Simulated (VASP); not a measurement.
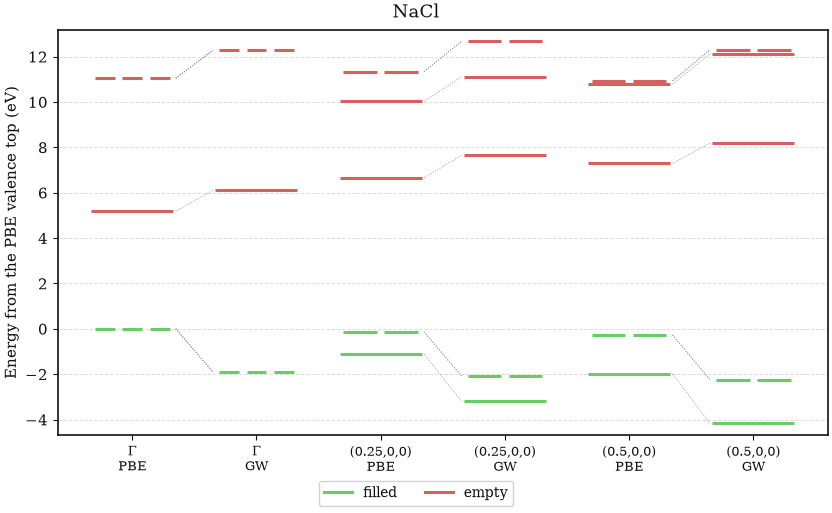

Kohn-Sham (PBE) and quasiparticle levels side by side at points of the k mesh; filled and empty levels have different colours.

The material is NaCl, space group Fm-3m, 2 atoms in the cell, rocksalt type.

VASP 6.6.1; G0W0 (first step of an eigenvalue-self-consistent GW0 run) on PBE, plane waves, PAW, 4×4×4 k mesh, 450 eV cutoff, Gaussian smearing of 0.01 eV.

What are the Kohn-Sham and quasiparticle gaps on the mesh?

Answer. The gap on the mesh goes from 5.19 eV in PBE to 8.01 eV, an opening of 2.82 eV.

How is the correction shared between the two band edges?

Answer. The valence top moves by −1.91 eV and the conduction bottom by +0.91 eV.

These values hold for 131 empty bands and a screening cutoff of 120 eV on this mesh, not for the basis limit.

The VASP run behind this (2 atoms in its input) took 3.9 min (wall time) on one MPI rank of Intel Xeon Platinum 8488C. Launch command: `mpirun -np 1 vasp_std`. The host was shared with other jobs, which can slow a run.
